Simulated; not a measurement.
**NbO (CsCl type): from the first guess to the electronic structure**

Task: find the zero-pressure cell of NbO (CsCl type) and describe its electrons. The start comes from a prototype table, not from a measured structure.

Program: an electronic-structure code. Level of theory: DFT PBEsol, scalar-relativistic, plane waves, PAW. These are calculated values, not measurements.

### 1 The starting structure

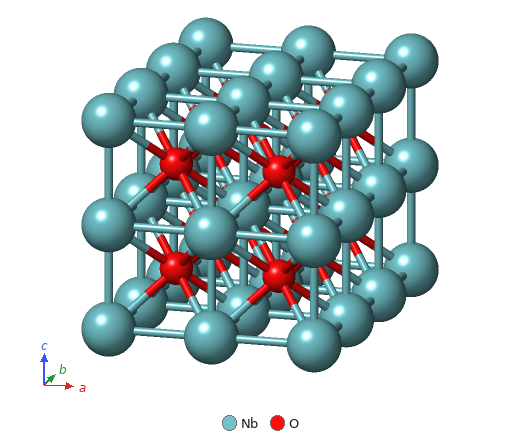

The starting structure, seen slightly off an axis (niobium teal, oxygen red). 2×3×2 cells are drawn. Atoms on the faces are drawn again on the opposite ones.

Coordinates:

```cif
data_structure
_symmetry_space_group_name_H-M 'Pm-3m'
_symmetry_Int_Tables_number 221
_cell_length_a 2.5239
_cell_length_b 2.5239
_cell_length_c 2.5239
_cell_angle_alpha 90.000
_cell_angle_beta 90.000
_cell_angle_gamma 90.000
_cell_volume 16.08
loop_
_atom_site_label
_atom_site_type_symbol
_atom_site_symmetry_multiplicity
_atom_site_Wyckoff_symbol
_atom_site_fract_x
_atom_site_fract_y
_atom_site_fract_z
_atom_site_occupancy
Nb1 Nb 1 a 0.00000 0.00000 0.00000 1
O1 O 1 b 0.50000 0.50000 0.50000 1
```

Starting moments: Nb 2.00 μB.

### 2 The first run

input.yaml

```yaml
crystal:
  lattice:
    - [2.5238520607, 0.0, 0.0]
    - [0.0, 2.5238520607, 0.0]
    - [0.0, 0.0, 2.5238520607]
  atoms:
    - { symbol: Nb, position: [0.0, 0.0, 0.0], spin: 2.0 }
    - { symbol: O, position: [0.5, 0.5, 0.5] }
basis:
  ecutwfc: 420
  ecutrho_ratio: 4
kpoints:
  mp_grid: { grid: [12, 12, 12] }
hamiltonian:
  xc: pbesol
scf:
  occupations: { method: gaussian, width: 0.05 }
output:
  forces: true
  stress: true
  eigenvalues: true
  populations: true
magnetization:
  spin_polarized: true
```

Command:

```sh
> dft run input.yaml --threads 4 --pin off --max-ram 4096MiB --backend cpu --events-out ev --progress --plain --runs-dir out
```

What it wrote, shortened:

```text
Warning: RAYON_NUM_THREADS=4 ignored (pool sized by the plan → 4); use --threads N
[...]
Pseudopotentials: kind: paw
Pseudopotential: Nb, paw, valence charge 13, recommended cutoff 420 eV (normal), Nb.paw
Pseudopotential: O, paw, valence charge 6, recommended cutoff 420 eV (normal), O.paw
Functional definition: PBEsol
[...]
Crystal: 2 atoms, lattice volume = 16.077 Å³
Basis set: ecut = 420 eV, 305 PW (Γ), exchange–correlation on 36×36×36 points (8 copies of the dense FFT grid, shifted against one another)
Bands: 15, of which v1, the nominal top of the filled ones, is band 10 counted from 1 (9 counted from 0)
Symmetry: 48 space group operations
Space group: Pm-3m (ITA 221), of the structure as read, at distance tolerance 2.5e-5 Å
Magnetic group: BNS 221.92 (UNI 1594), of the structure as read, at distance tolerance 2.5e-5 Å
k-points: 84 of 1728
[...]
Starting moments: Σ|m| = 2 μB on 1 of 2 sites
[...]
SCF iter   1: F=—  HF=-5053.749130 eV  |F-HF|=—  |Δ(HF+E_count)|=         —  Δρ=7.72e-2 (↑6.54e-2 ↓7.72e-2)  dr2=7.05e-1  dr2_m=4.58e-1  M=0.466 μB ∫|m|=0.485 μB  β_m=0.30  ethr=3.10e-3  ⟨swp⟩=5.1  Hψ=12219  notcnv=0
[...]
SCF iter  11: F=-5054.089361 eV  HF=-5054.089361 eV  |F-HF|=1.82e-12  |Δ(HF+E_count)|=  3.64e-12  Δρ=2.89e-8 (↑1.57e-8 ↓2.89e-8)  dr2=2.60e-13  dr2_m=1.62e-14  M=-0.000 μB ∫|m|=0.000 μB  ethr=1.00e-12  ⟨swp⟩=5.1  Hψ=8313  notcnv=0
[...]
WARN: the starting moments were not kept: the SCF closed with an absolute magnetisation of 1.2e-7 μB, where they sum to 2 μB in size (1 site). That is at most 0.1 of that sum. Measured as dr2_m measures the in/out step, that magnetisation stands 3.8e-15 eV from none, at or under the [...]
SCF converged after 11 iterations
Magnetization: -0.0000 μB (9.5000 up, 9.5000 down)
Absolute magnetization: 0.0000 μB (∫|ρ↑−ρ↓|, with the PAW one-centre terms)
Spin contamination: 0.0000 ħ² per cell (⟨S²⟩ above its minimum at these occupations)
Per-site moments (μB) at R_I (Å): [(-5.230188381704143e-8, 0.9016094999834608), (1.4430659382789286e-8, 0.9016094999834608)]
Free energy (F): -5054.089361 eV
[...]
E sigma→0 (E₀):  -5054.088261 eV
Entropy (-TS):   -0.002199 eV (-1.100 meV/atom)
Fermi energy:    28.257462 eV
[...]
--- Forces (eV/Å), atoms counted from 1 ---
  atom   1  Nb    -0.00000000     0.00000000    -0.00000000
  atom   2  O      0.00000000    -0.00000000     0.00000000
[...]
--- Stress (GPa, compression-positive) ---
      136.239300       0.000000      -0.000000
       -0.000000     136.239300       0.000000
        0.000000       0.000000     136.239300
  P = ⅓ Tr σ = 136.2393 GPa (1362.393 kbar)
--- Band table (eV; the first three rows and the last of 168) ---
  k-point 0 ↑: bands = ["-28.6371", "-3.4302", "-3.4302", "-3.4302", "3.3779", "21.2250", "21.2250", "21.2250", "21.2686", "21.2686", "31.6520", "31.8632", "31.8632", "31.8632", "46.8469"]
[...]
--- Löwdin populations: 2 sites ---
  site symbol       q [e]    m [muB]
     0     Nb     12.4586    -0.0000
     1      O      6.4681     0.0000
  spilling = 0.003858 (of n_electrons = 19.000000)
```

Wall time 9.1 s (4 threads of Intel Xeon at 2.50GHz (Skylake/Cascade Lake), shared host); peak memory 0.32 GiB.

Read off: volume 8.038 Å³/atom, pressure 136.24 GPa, a metal on this mesh, no moment left.

### 3 Stepping to 9.003 Å³/atom

input.yaml, as its differences from that of step 2:

```diff
@@ -2,7 +2,7 @@
   lattice:
-    - [2.5238520607, 0.0, 0.0]
-    - [0.0, 2.5238520607, 0.0]
-    - [0.0, 0.0, 2.5238520607]
+    - [2.6210173878, 0.0, 0.0]
+    - [0.0, 2.6210173878, 0.0]
+    - [0.0, 0.0, 2.6210173878]
   atoms:
-    - { symbol: Nb, position: [0.0, 0.0, 0.0], spin: 2.0 }
+    - { symbol: Nb, position: [0.0, 0.0, 0.0], spin: 0.05 }
     - { symbol: O, position: [0.5, 0.5, 0.5] }
```

Command:

```sh
> dft run input.yaml --threads 4 --pin off --max-ram 4096MiB --backend cpu --events-out ev --progress --plain --runs-dir out
```

What it wrote, shortened:

```text
Warning: RAYON_NUM_THREADS=4 ignored (pool sized by the plan → 4); use --threads N
[...]
Pseudopotentials: kind: paw
Pseudopotential: Nb, paw, valence charge 13, recommended cutoff 420 eV (normal), Nb.paw
Pseudopotential: O, paw, valence charge 6, recommended cutoff 420 eV (normal), O.paw
Functional definition: PBEsol
[...]
Crystal: 2 atoms, lattice volume = 18.006 Å³
Basis set: ecut = 420 eV, 365 PW (Γ), exchange–correlation on 36×36×36 points (8 copies of the dense FFT grid, shifted against one another)
Bands: 14, of which v1, the nominal top of the filled ones, is band 10 counted from 1 (9 counted from 0)
Symmetry: 48 space group operations
Space group: Pm-3m (ITA 221), of the structure as read, at distance tolerance 2.6e-5 Å
Magnetic group: BNS 221.92 (UNI 1594), of the structure as read, at distance tolerance 2.6e-5 Å
k-points: 84 of 1728
[...]
Starting moments: Σ|m| = 0.05 μB on 1 of 2 sites
[...]
WARN: the starting moments were not kept: the SCF closed with an absolute magnetisation of 2.4e-7 μB, where they sum to 0.05 μB in size (1 site). That is at most 0.1 of that sum. Measured as dr2_m measures the in/out step, that magnetisation stands 1.5e-14 eV from none, at or under the [...]
Absolute magnetization: 0.0000 μB (∫|ρ↑−ρ↓|, with the PAW one-centre terms)
Spin contamination: 0.0000 ħ² per cell (⟨S²⟩ above its minimum at these occupations)
Per-site moments (μB) at R_I (Å): [(9.271280424677363e-8, 0.9363204021581558), (-3.4936662386943744e-8, 0.9363204021581558)]
Free energy (F): -5055.260859 eV
[...]
E sigma→0 (E₀):  -5055.259777 eV
Entropy (-TS):   -0.002164 eV (-1.082 meV/atom)
Fermi energy:    24.920109 eV
[...]
--- Forces (eV/Å), atoms counted from 1 ---
  atom   1  Nb    -0.00000000     0.00000000    -0.00000000
  atom   2  O      0.00000000     0.00000000     0.00000000
[...]
--- Stress (GPa, compression-positive) ---
       64.565375      -0.000000       0.000000
        0.000000      64.565375       0.000000
        0.000000       0.000000      64.565375
  P = ⅓ Tr σ = 64.5654 GPa (645.654 kbar)
--- Band table (eV; the first three rows and the last of 168) ---
  k-point 0 ↑: bands = ["-31.5912", "-6.7461", "-6.7461", "-6.7461", "1.2047", "18.5323", "18.5323", "18.5323", "18.9185", "18.9185", "26.8295", "28.1403", "28.1403", "28.1403"]
[...]
--- Löwdin populations: 2 sites ---
  site symbol       q [e]    m [muB]
     0     Nb     12.4111     0.0000
     1      O      6.5179    -0.0000
  spilling = 0.003733 (of n_electrons = 19.000000)
```

It took 7.9 s on 4 threads of Intel Xeon at 2.50GHz (Skylake/Cascade Lake), shared host; peak memory 0.34 GiB.

In short: volume 9.003 Å³/atom, pressure 64.57 GPa, metallic, no moment left.

### 4 Volume 10.083 Å³/atom

input.yaml, as its differences from that of step 3:

```diff
@@ -2,5 +2,5 @@
   lattice:
-    - [2.6210173878, 0.0, 0.0]
-    - [0.0, 2.6210173878, 0.0]
-    - [0.0, 0.0, 2.6210173878]
+    - [2.7219234654, 0.0, 0.0]
+    - [0.0, 2.7219234654, 0.0]
+    - [0.0, 0.0, 2.7219234654]
   atoms:
```

Command:

```sh
> dft run input.yaml --threads 4 --pin off --max-ram 4096MiB --backend cpu --events-out ev --progress --plain --runs-dir out
```

What it wrote, shortened:

```text
Warning: RAYON_NUM_THREADS=4 ignored (pool sized by the plan → 4); use --threads N
[...]
Pseudopotentials: kind: paw
Pseudopotential: Nb, paw, valence charge 13, recommended cutoff 420 eV (normal), Nb.paw
Pseudopotential: O, paw, valence charge 6, recommended cutoff 420 eV (normal), O.paw
Functional definition: PBEsol
[...]
Crystal: 2 atoms, lattice volume = 20.166 Å³
Basis set: ecut = 420 eV, 389 PW (Γ), exchange–correlation on 40×40×40 points (8 copies of the dense FFT grid, shifted against one another)
Bands: 14, of which v1, the nominal top of the filled ones, is band 10 counted from 1 (9 counted from 0)
Symmetry: 48 space group operations
Space group: Pm-3m (ITA 221), of the structure as read, at distance tolerance 2.7e-5 Å
Magnetic group: BNS 221.92 (UNI 1594), of the structure as read, at distance tolerance 2.7e-5 Å
k-points: 84 of 1728
[...]
Starting moments: Σ|m| = 0.05 μB on 1 of 2 sites
[...]
WARN: the starting moments were not kept: the SCF closed with an absolute magnetisation of 4.9e-6 μB, where they sum to 0.05 μB in size (1 site). That is at most 0.1 of that sum. Measured as dr2_m measures the in/out step, that magnetisation stands 5.1e-12 eV from none, at or under the [...]
Absolute magnetization: 0.0000 μB (∫|ρ↑−ρ↓|, with the PAW one-centre terms)
Spin contamination: 0.0000 ħ² per cell (⟨S²⟩ above its minimum at these occupations)
Per-site moments (μB) at R_I (Å): [(2.8875757042243935e-6, 0.9723676331297665), (-8.347008369074634e-8, 0.9723676331297665)]
Free energy (F): -5055.782917 eV
[...]
E sigma→0 (E₀):  -5055.781848 eV
Entropy (-TS):   -0.002137 eV (-1.069 meV/atom)
Fermi energy:    21.875760 eV
[...]
--- Forces (eV/Å), atoms counted from 1 ---
  atom   1  Nb    -0.00000000    -0.00000000    -0.00000000
  atom   2  O      0.00000000    -0.00000000    -0.00000000
[...]
--- Stress (GPa, compression-positive) ---
       17.196629       0.000000      -0.000000
        0.000000      17.196629       0.000000
       -0.000000       0.000000      17.196629
  P = ⅓ Tr σ = 17.1966 GPa (171.966 kbar)
--- Band table (eV; the first three rows and the last of 168) ---
  k-point 0 ↑: bands = ["-34.3921", "-9.8019", "-9.8019", "-9.8019", "-0.7115", "16.1237", "16.1237", "16.1237", "16.7478", "16.7478", "22.6075", "24.7447", "24.7447", "24.7447"]
[...]
--- Löwdin populations: 2 sites ---
  site symbol       q [e]    m [muB]
     0     Nb     12.3705     0.0000
     1      O      6.5592    -0.0000
  spilling = 0.003705 (of n_electrons = 19.000000)
```

Run time: 7.2 s. Hardware: 4 threads of Intel Xeon at 2.50GHz (Skylake/Cascade Lake), shared host; peak memory 0.34 GiB.

In short: volume 10.083 Å³/atom, pressure 17.20 GPa, no gap, no moment left.

### 5 Next volume: 10.722 Å³/atom

input.yaml, as its differences from that of step 4:

```diff
@@ -2,5 +2,5 @@
   lattice:
-    - [2.7219234654, 0.0, 0.0]
-    - [0.0, 2.7219234654, 0.0]
-    - [0.0, 0.0, 2.7219234654]
+    - [2.7782328263, 0.0, 0.0]
+    - [0.0, 2.7782328263, 0.0]
+    - [0.0, 0.0, 2.7782328263]
   atoms:
```

Command:

```sh
> dft run input.yaml --threads 4 --pin off --max-ram 4096MiB --backend cpu --events-out ev --progress --plain --runs-dir out
```

What it wrote, shortened:

```text
Warning: RAYON_NUM_THREADS=4 ignored (pool sized by the plan → 4); use --threads N
[...]
Pseudopotentials: kind: paw
Pseudopotential: Nb, paw, valence charge 13, recommended cutoff 420 eV (normal), Nb.paw
Pseudopotential: O, paw, valence charge 6, recommended cutoff 420 eV (normal), O.paw
Functional definition: PBEsol
[...]
Crystal: 2 atoms, lattice volume = 21.444 Å³
Basis set: ecut = 420 eV, 437 PW (Γ), exchange–correlation on 40×40×40 points (8 copies of the dense FFT grid, shifted against one another)
Bands: 14, of which v1, the nominal top of the filled ones, is band 10 counted from 1 (9 counted from 0)
Symmetry: 48 space group operations
Space group: Pm-3m (ITA 221), of the structure as read, at distance tolerance 2.8e-5 Å
Magnetic group: BNS 221.92 (UNI 1594), of the structure as read, at distance tolerance 2.8e-5 Å
k-points: 84 of 1728
[...]
Starting moments: Σ|m| = 0.05 μB on 1 of 2 sites
[...]
WARN: the starting moments were not kept: the SCF closed with an absolute magnetisation of 3.4e-7 μB, where they sum to 0.05 μB in size (1 site). That is at most 0.1 of that sum. Measured as dr2_m measures the in/out step, that magnetisation stands 3.0e-14 eV from none, at or under the [...]
Absolute magnetization: 0.0000 μB (∫|ρ↑−ρ↓|, with the PAW one-centre terms)
Spin contamination: 0.0000 ħ² per cell (⟨S²⟩ above its minimum at these occupations)
Per-site moments (μB) at R_I (Å): [(-1.3808182544322135e-7, 0.9924833346465014), (5.216914347820947e-8, 0.9924833346465014)]
Free energy (F): -5055.844778 eV
[...]
E sigma→0 (E₀):  -5055.843468 eV
Entropy (-TS):   -0.002621 eV (-1.310 meV/atom)
Fermi energy:    20.341808 eV
[...]
--- Forces (eV/Å), atoms counted from 1 ---
  atom   1  Nb    -0.00000000     0.00000000    -0.00000000
  atom   2  O      0.00000000     0.00000000     0.00000000
[...]
--- Stress (GPa, compression-positive) ---
       -0.717463      -0.000000       0.000000
       -0.000000      -0.717463       0.000000
        0.000000       0.000000      -0.717463
  P = ⅓ Tr σ = -0.7175 GPa (-7.175 kbar)
--- Band table (eV; the first three rows and the last of 168) ---
  k-point 0 ↑: bands = ["-35.8411", "-11.3546", "-11.3546", "-11.3546", "-1.6594", "14.9245", "14.9245", "14.9245", "15.6414", "15.6414", "20.5482", "23.0309", "23.0309", "23.0309"]
[...]
--- Löwdin populations: 2 sites ---
  site symbol       q [e]    m [muB]
     0     Nb     12.3504    -0.0000
     1      O      6.5786     0.0000
  spilling = 0.003735 (of n_electrons = 19.000000)
```

It took 8.4 s on 4 threads of Intel Xeon at 2.50GHz (Skylake/Cascade Lake), shared host; peak memory 0.34 GiB.

Read off: volume 10.722 Å³/atom, pressure -0.72 GPa, no gap, no moment left.

### 6 Volume 10.692 Å³/atom

input.yaml, as its differences from that of step 5:

```diff
@@ -2,5 +2,5 @@
   lattice:
-    - [2.7782328263, 0.0, 0.0]
-    - [0.0, 2.7782328263, 0.0]
-    - [0.0, 0.0, 2.7782328263]
+    - [2.7756262304, 0.0, 0.0]
+    - [0.0, 2.7756262304, 0.0]
+    - [0.0, 0.0, 2.7756262304]
   atoms:
```

Command:

```sh
> dft run input.yaml --threads 4 --pin off --max-ram 4096MiB --backend cpu --events-out ev --progress --plain --runs-dir out
```

What it wrote, shortened:

```text
Warning: RAYON_NUM_THREADS=4 ignored (pool sized by the plan → 4); use --threads N
[...]
Pseudopotentials: kind: paw
Pseudopotential: Nb, paw, valence charge 13, recommended cutoff 420 eV (normal), Nb.paw
Pseudopotential: O, paw, valence charge 6, recommended cutoff 420 eV (normal), O.paw
Functional definition: PBEsol
[...]
Crystal: 2 atoms, lattice volume = 21.384 Å³
Basis set: ecut = 420 eV, 437 PW (Γ), exchange–correlation on 40×40×40 points (8 copies of the dense FFT grid, shifted against one another)
Bands: 14, of which v1, the nominal top of the filled ones, is band 10 counted from 1 (9 counted from 0)
Symmetry: 48 space group operations
Space group: Pm-3m (ITA 221), of the structure as read, at distance tolerance 2.8e-5 Å
Magnetic group: BNS 221.92 (UNI 1594), of the structure as read, at distance tolerance 2.8e-5 Å
k-points: 84 of 1728
[...]
Starting moments: Σ|m| = 0.05 μB on 1 of 2 sites
[...]
WARN: the starting moments were not kept: the SCF closed with an absolute magnetisation of 2.4e-7 μB, where they sum to 0.05 μB in size (1 site). That is at most 0.1 of that sum. Measured as dr2_m measures the in/out step, that magnetisation stands 2.4e-14 eV from none, at or under the [...]
Absolute magnetization: 0.0000 μB (∫|ρ↑−ρ↓|, with the PAW one-centre terms)
Spin contamination: 0.0000 ħ² per cell (⟨S²⟩ above its minimum at these occupations)
Per-site moments (μB) at R_I (Å): [(2.1044360143095968e-8, 0.9915521661114463), (6.94611727188382e-8, 0.9915521661114463)]
Free energy (F): -5055.844899 eV
[...]
E sigma→0 (E₀):  -5055.843604 eV
Entropy (-TS):   -0.002589 eV (-1.295 meV/atom)
Fermi energy:    20.410601 eV
[...]
--- Forces (eV/Å), atoms counted from 1 ---
  atom   1  Nb    -0.00000000     0.00000000    -0.00000000
  atom   2  O      0.00000000    -0.00000000    -0.00000000
[...]
--- Stress (GPa, compression-positive) ---
        0.002474       0.000000      -0.000000
        0.000000       0.002474       0.000000
        0.000000       0.000000       0.002474
  P = ⅓ Tr σ = 0.0025 GPa (0.025 kbar)
--- Band table (eV; the first three rows and the last of 168) ---
  k-point 0 ↑: bands = ["-35.7757", "-11.2850", "-11.2850", "-11.2850", "-1.6172", "14.9778", "14.9778", "14.9778", "15.6911", "15.6911", "20.6393", "23.1076", "23.1076", "23.1076"]
[...]
--- Löwdin populations: 2 sites ---
  site symbol       q [e]    m [muB]
     0     Nb     12.3513    -0.0000
     1      O      6.5778     0.0000
  spilling = 0.003733 (of n_electrons = 19.000000)
```

Run time: 7 s. Hardware: 4 threads of Intel Xeon at 2.50GHz (Skylake/Cascade Lake), shared host; peak memory 0.35 GiB.

Result: volume 10.692 Å³/atom, pressure 0.00 GPa, a metal on this mesh, no moment left.

### 7 Pressure against volume so far

| step | level | mesh | relaxed | volume (Å³/atom) | pressure (GPa) |
| --- | --- | --- | --- | --- | --- |
| 2 | PBEsol | 12×12×12 | nothing | 8.038 | 136.24 |
| 3 | PBEsol | 12×12×12 | nothing | 9.003 | 64.57 |
| 4 | PBEsol | 12×12×12 | nothing | 10.083 | 17.20 |
| 5 | PBEsol | 12×12×12 | nothing | 10.722 | -0.72 |
| 6 | PBEsol | 12×12×12 | nothing | 10.692 | 0.00 |

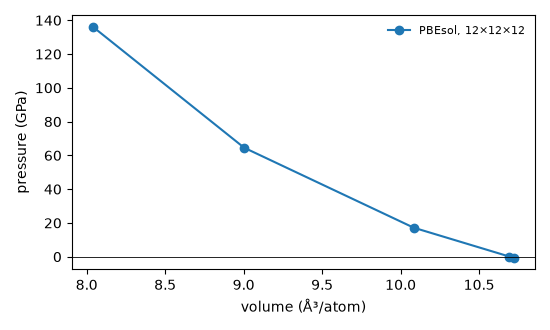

Pressure against volume, run by run.

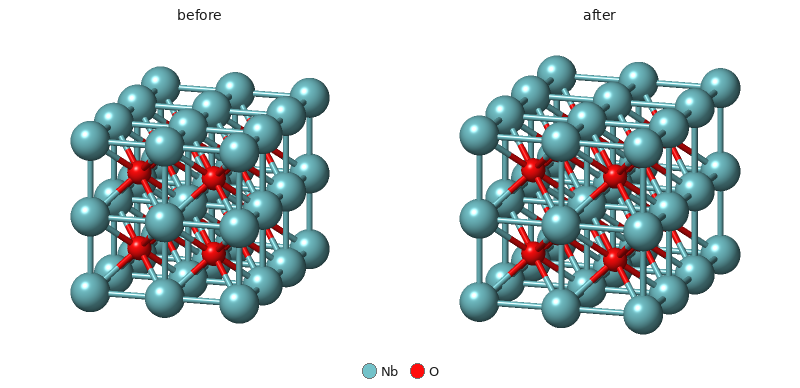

Before and after, drawn at the same scale.

The cell before and after:

| cell as typed | before | after | change |
| --- | --- | --- | --- |
| a (Å) | 2.524 | 2.776 | +10.0 % |
| b (Å) | 2.524 | 2.776 | +10.0 % |
| c (Å) | 2.524 | 2.776 | +10.0 % |
| volume (Å³/atom) | 8.038 | 10.692 | +33.0 % |
| shortest distance (Å) | 2.186 | 2.404 | +10.0 % |
| space group | Pm-3m | Pm-3m | same |

[end of part 1 of 2]
